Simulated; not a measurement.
Input of the run:

```
crystal:
  lattice:
    - [2.485905, 1.738757, 0.017691]
    - [2.466384, -1.71203, 0.021974]
    - [0.870943, 0.011257, -5.223481]
  atoms:
    - { symbol: O, position: [0.443013, 0.568338, 0.704144] }
    - { symbol: O, position: [0.591268, 0.400731, 0.265291] }
    - { symbol: Cu, position: [0.600607, 0.963375, 0.971228], spin: -0.67 }
    - { symbol: Cu, position: [0.044342, 0.461502, 0.501853], spin: 0.7 }
kpoints:
  mp_grid: { grid: [6, 6, 4], shift: [0, 0, 0] }
magnetization:
  spin_polarized: true
scf:
  occupations: { method: gaussian, width: 0.0151 }
hamiltonian:
  pseudopotentials: { kind: paw }
  xc: pbe0
basis:
  ecutwfc: 420
  fft_grid_basis: typed
output:
  forces: true
  stress: true
  eigenvalues: true
  bader: true
  populations: true
  elf: true
  write_potential: true
  volumetric_format: npy
  dos:
    e_range: [-12, 8]
    de: 0.05
    projected: { site_lists: { Cu: [Cu], O: [O] } }
```

What Bader charges does it give?

The Bader charges are Cu from +1.13 to +1.22 e and O −1.17 e. Electrons move from Cu to O, 2.3 e a cell. O has the largest basins, 11.9 Å³ on average, and Cu the smallest, 10.5 Å³.

The atoms aren't at rest in this cell (largest force 3.8 eV/Å), so the relaxed material can differ. The cell is at −11 GPa in this functional.

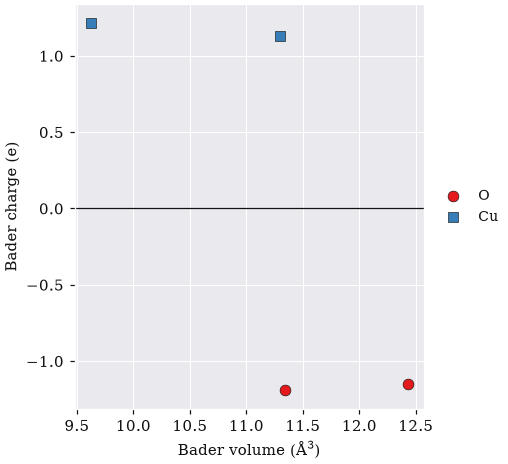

Bader charges of the atoms (positive: electrons lost), against the volumes of their basins.

Source: calculation with the program.

Run time: the run behind this (4 atoms in its input) needed 5.2 min (wall time) on 2 threads (processor not recorded). The program was a development build.
